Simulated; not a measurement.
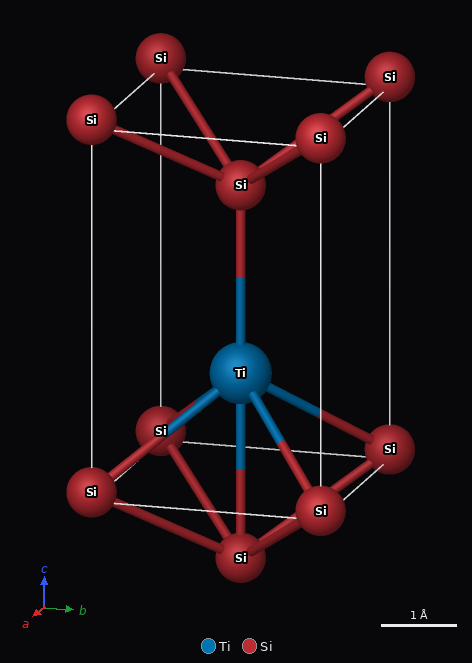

Shown here is a ball-and-stick view of the crystal, taken slightly off an axis. The conventional unit cell is outlined; an atom on or near a face, edge or corner is repeated at each equivalent position. Some atoms of the next cells are drawn as well. Cell: a = 3.20 Å, b = 3.20 Å, c = 5.17 Å, α = 90.00°, β = 90.00°, γ = 90.00°.

The initial geometry was a random cell made by a generator, so it need not be a real form of the compound. Earlier steps of the study, as a rule a relaxation of our own, may have changed the cell and positions, so they can lie some per cent off the listed ones. It went into a calculation with the program.

Question: State composition, symmetry and coordination.

Answer: The solid is TiSi₂. The lattice is primitive tetragonal and the space group P4mm (No. 99). Cell content: 1 Ti, 2 Si, that is 1 formula unit. Coordination numbers (contacts within bonding distance): Ti 6 and Si 6 to 8 (mean 7.0). Some metal-metal contacts may not be counted.

Calculation details: DFT PBE, scalar-relativistic, plane waves, PAW; plane-wave cutoff 420 eV, a 14×14×10 mesh of k-points, Gaussian smearing of 0.1 eV, no spin polarisation.

Question: What is the electronic character?

Answer: No gap: in this calculation bands cross the Fermi level.

Question: How are the electrons shared out in a Bader analysis?

Answer: Ti +1.07 e; Si -0.69 to -0.38 e.

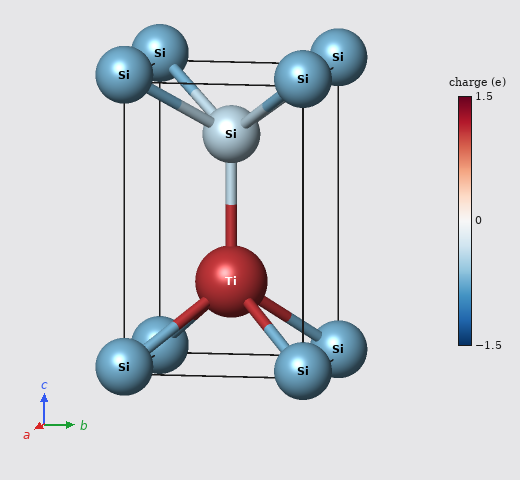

The atoms coloured by those charges. The run's cell of 3 atoms is drawn.

Question: Is this the optimised geometry for these settings?

Answer: Yes. All forces vanish to within 0.01 eV/Å. The pressure is 0.0 GPa, close to zero.

A run of the PBE single point behind this (3 atoms in its input) needed 63 s (wall time) on one thread of Arm Neoverse V2, with a peak memory of 0.47 GiB. Command: `dft run input.yaml --threads 1 --pin off --max-ram 2560MiB --backend cpu --events-out ev --progress --plain --runs-dir out`. The host was shared, and the program was a development build.
